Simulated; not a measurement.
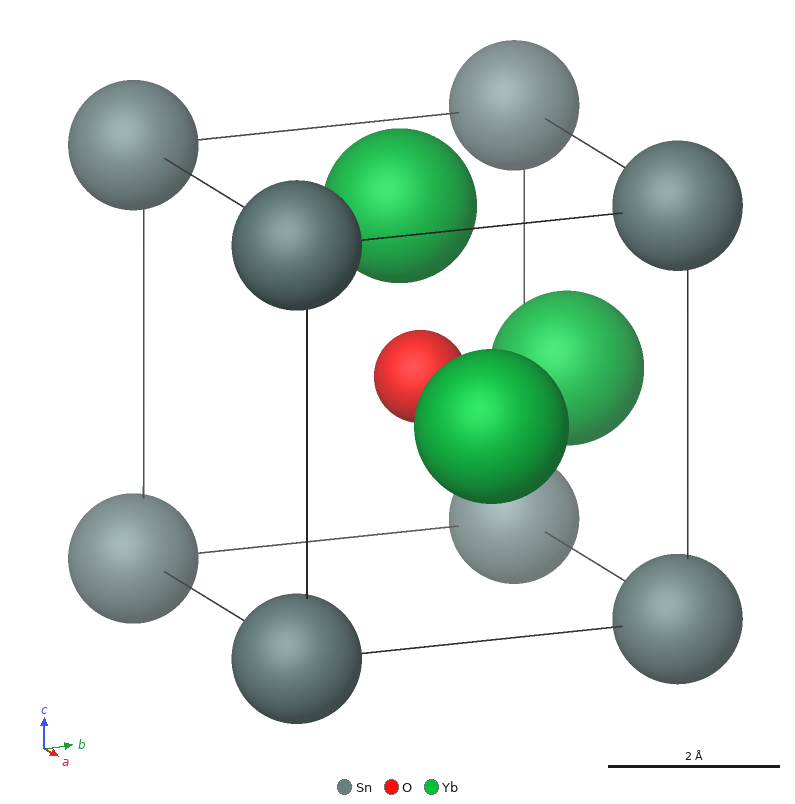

View slightly off an axis, drawn as a spheres-only model. Atoms at the boundary of the simulation cell (the box) are drawn once for each face, edge or corner they touch. Finite groups of bonded atoms are drawn whole.

```
CELL_PARAMETERS angstrom
4.98798 -0.01223 0.00048
-0.01223 4.86420 -0.00999
0.00048 -0.00999 5.03010
ATOMIC_POSITIONS crystal
Sn 0.97595 0.98344 0.99685
O 0.49375 0.51539 0.51161
Yb 0.94648 0.50759 0.50128
Yb 0.46243 0.91289 0.48618
Yb 0.46411 0.47318 0.92155
```

The calculation: DFT, PAW plane waves, PBE+U, with an energy cutoff of 420 eV, a 4×4×4 k-point grid, Gaussian smearing of 0.072 eV, U_eff = 4.24 eV on Yb f, around-mean-field double counting, collinear spins.

Q: What net charge does each kind of atom have (Bader)?

A: Yb +1.14 e; Sn -1.99 e; O -1.42 e.

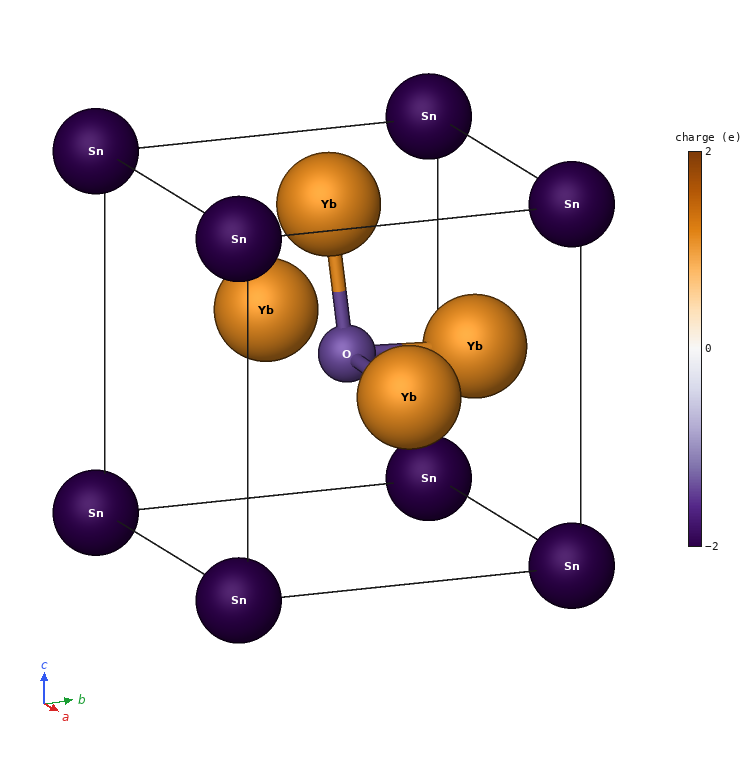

The atoms coloured by those charges.

Provenance: a known structure type with the cell strained and the atoms shaken on purpose; not relaxed. The program was used for an electronic-structure calculation on it.

At this level of theory the cell isn't at rest (force components up to 4.8 eV/Å), so its distances can differ from those at equilibrium, the more so the softer the solid.

The run behind this (5 atoms in its input) needed 90 s (wall time) on one thread (processor not recorded). The program was a development build.
